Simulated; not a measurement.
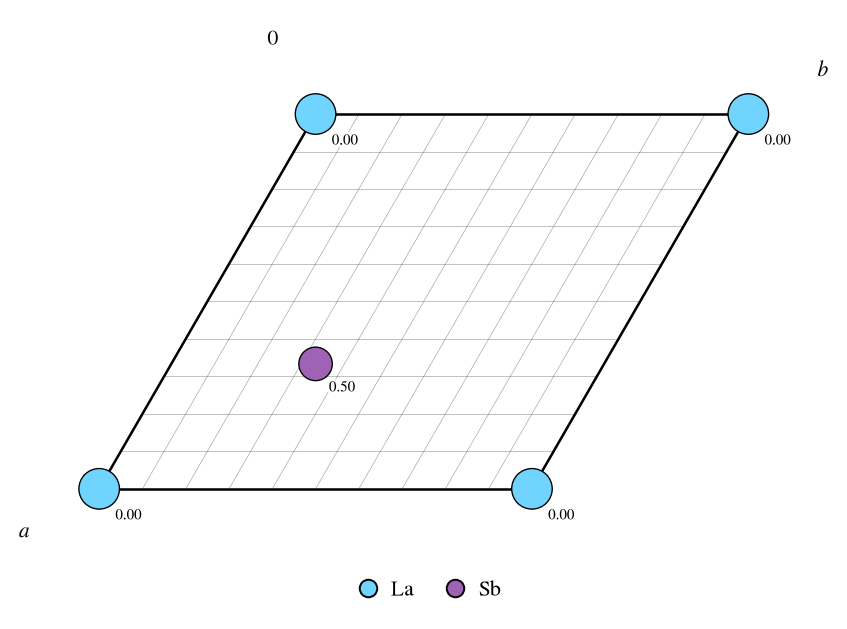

Plan of a unit cell projected along c (a down the page, b across); the numbers are heights as fractions of c, and atoms on the cell's edges are repeated. The grid marks tenths of a and b. Source: the geometry relaxed with DFT PBEsol, scalar-relativistic, plane waves, PAW; the starting structure was generated, so it need not be a known form of this composition. Geometry calculated from the standardised cell; symmetry tolerance 0.002 Å.

a = 4.420 Å, b = 4.420 Å, c = 4.056 Å, α = 90.00°, β = 90.00°, γ = 120.00°.

Q: What does the cell contain?

A: 1 La, 1 Sb: LaSb, Z = 1.

Q: Which space group?

A: P-6m2, No. 187, primitive hexagonal.

Q: Give the fractional coordinates of all atoms, to two places.

A:
| atom | x | y | z |
| --- | --- | --- | --- |
| La | 0.00 | 0.00 | 0.00 |
| Sb | 0.67 | 0.33 | 0.50 |

The PBEsol elastic-constant run behind this (2 atoms in its input) needed 1.7 min (wall time) on 4 threads (processor not recorded). The program was a development build.
